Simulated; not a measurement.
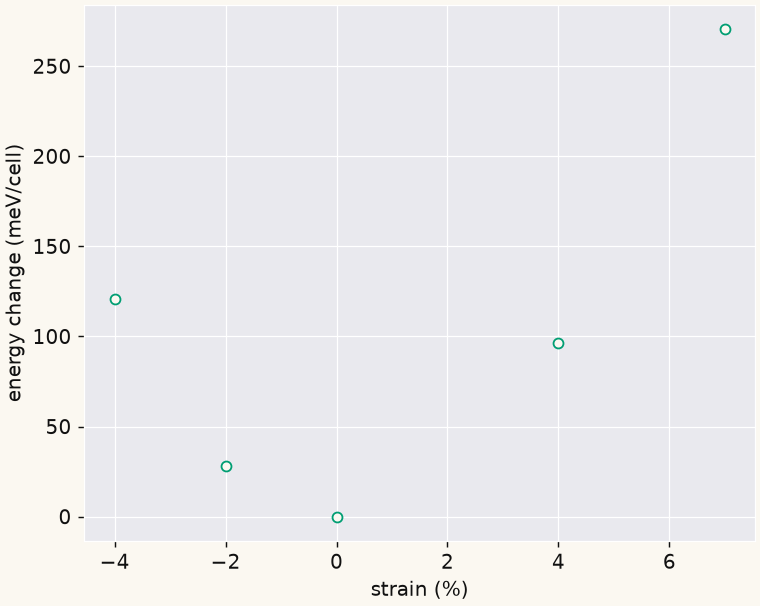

The figure shows the energy change against strain for BeTe (a slab or sheet, periodic in two directions).

Structure:
```
CELL_PARAMETERS angstrom
4.00870 0.00000 0.00000
-2.00430 3.47160 0.00000
0.00000 0.00000 28.00000
ATOMIC_POSITIONS crystal
Be 0.33333 0.66667 0.50000
Te 0.66667 0.33333 0.50000
```

How it was computed, with an electronic-structure code: a free-standing sheet under strain in its plane, atoms relaxed at each strain, energy counts from the given unstrained cell, the sheet is isolated along c, plane waves with PAW datasets, Γ-centred k mesh. Level: PBE with D3(BJ), no spin polarisation.

wave cutoff 420 eV; k mesh 9×9×1; occupations Gaussian; smearing width 0.02 eV; boundary isolated; strain kind biaxial.

The point at strain 2 % is left out of the plot. What does the calculation give there?

| strain (%) | energy change (meV/cell) |
| --- | --- |
| 2 | 26 |

Keep in mind: odd k mesh can miss points on the zone edge; structure snapped to symmetry.

Wall times with 2 atoms in the input: PBE+D3(BJ) relaxation (5 runs), 17 to 21 s each; PBE+D3(BJ) cell relaxation, 63 s. They ran on one thread (processor not recorded). This isn't a like-for-like benchmark. The program was a development build.
